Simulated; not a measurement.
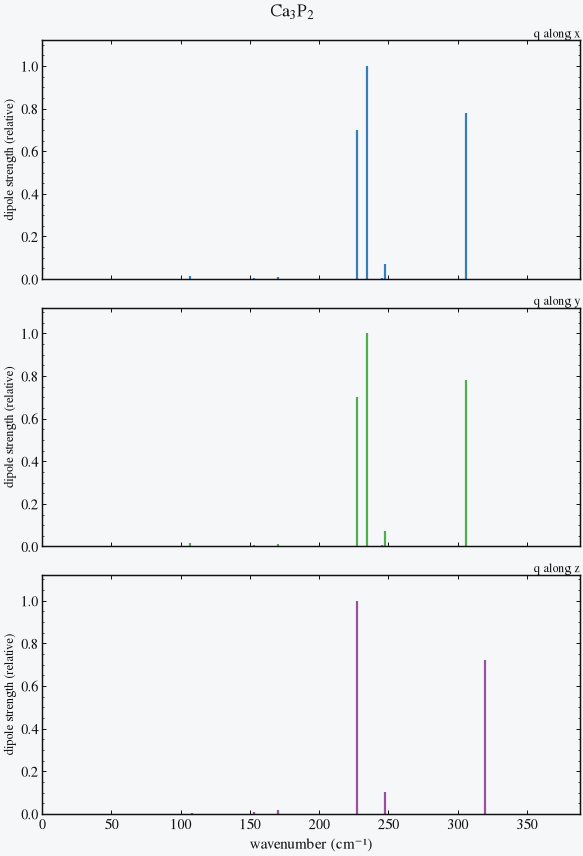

Computed with an electronic-structure code: optical phonons of an insulator on the approach to the zone centre along x, y and z with the field of polar modes, imaginary frequencies are negative; plane waves with PAW datasets. Level: PBE, no spin polarisation.

```csv
setting,value
wave cutoff,420 eV
k mesh,6×6×6
occupations,fixed
pressure,0 GPa
```

Starting cell:
```xyz
5
Lattice="3.5273 2.0365 3.4721 -3.5273 2.0365 3.4721 0.0000 -4.0730 3.4721" Properties=species:S:1:pos:R:3 pbc="T T T"
Ca   -2.0635    0.0000    5.2082
Ca    1.0317   -1.7870    5.2082
Ca    1.0317    1.7870    5.2082
P     0.0000    0.0000    3.1221
P     0.0000    0.0000    7.2942
```

Caption: Polar optical modes, transverse and longitudinal, for each direction of approach to the zone centre for Ca₃P₂, space group R32 (No. 155) (cell built by us, not taken from a database). Each panel is scaled to its strongest line.

Along x the polar lines lie at 227.0, 234.8, 247.9, 305.9 cm⁻¹; along y the polar lines lie at 227.0, 234.8, 247.9, 305.9 cm⁻¹; along z the polar lines lie at 227.0, 247.9, 320.1 cm⁻¹ (lines above 2 % of the strongest).

Caveats: response not fully shown to be converged on the k mesh.

The PBE phonon run behind this took 5.6 min (wall time) on one thread of Arm Neoverse V2, with a peak memory of 1.9 GiB. The command was `dft run input.yaml --threads 1 --pin off --max-ram 2560MiB --backend cpu --events-out ev --progress --plain --runs-dir out`. The host was shared with other jobs. The program was a development build.
